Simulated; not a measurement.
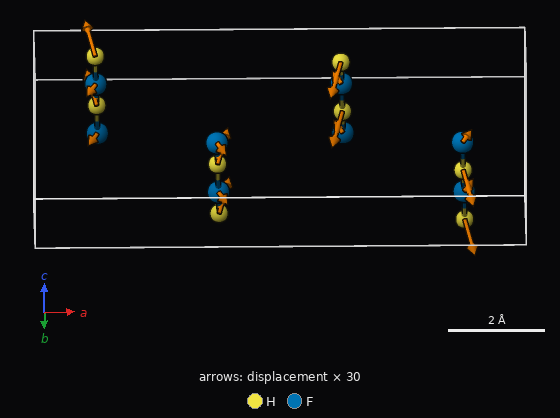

A relaxation of crystalline HF (built on the GeS-62 type type). The starting structure is drawn; orange arrows show the displacements (the part carried along by the change of the cell is left out), magnified 30 times.

Style: ball-and-stick. Shown: the cell of the calculation, from a free direction.

Computed with DFT, r2SCAN+rVV10, plane waves, PAW. Settings: plane-wave cutoff 500 eV; k-point mesh 2 × 10 × 6; occupations fermi dirac; smearing width 0.03 eV; no spin polarisation; cell and atoms relaxed; force threshold 0.01 eV/Å; at most 120 steps.

What happened in the run?

Answer. The largest moves relative to the cell, 0.031 Å, are those of H atoms. Largest moves by element: H 0.031 Å, F 0.013 Å. Cell: a 10.342 → 9.387 Å (−9.2 %), b 2.255 → 2.243 Å (−0.5 %), c 3.986 → 3.094 Å (−22.4 %). Volume −29.9 %. Some distances before and after: F–H 1.130 → 1.126 Å. Among the angles between lasting bonds that change: F–H–F 172.1° → 169.7°, H–F–H 172.1° → 169.7°. The space group stays Pnma (No. 62). The energy falls by 19.6 meV per atom in 12 accepted moves (15 points after the start). The largest force component goes from 0.03 to 0.0005 eV/Å. Pressure: −1.56 GPa at the start and 0.02 GPa at the end. The line search rejected the trial step at point 8 of the run, counted from 0. At 2 points the geometry stayed and the basis and grid were re-selected for the new cell (energy shift of 2.9 meV per atom at most each time).

The r2SCAN+rVV10 relaxation behind this (8 atoms in its input) took 81 s (wall time) on 4 threads of Arm Neoverse V1, with a peak memory of 0.75 GiB. Launch command: `dft run input.yaml --threads 4 --pin off --max-ram 4608MiB --backend cpu --events-out ev --progress --plain --runs-dir out`. The host was shared, and the program was a development build.
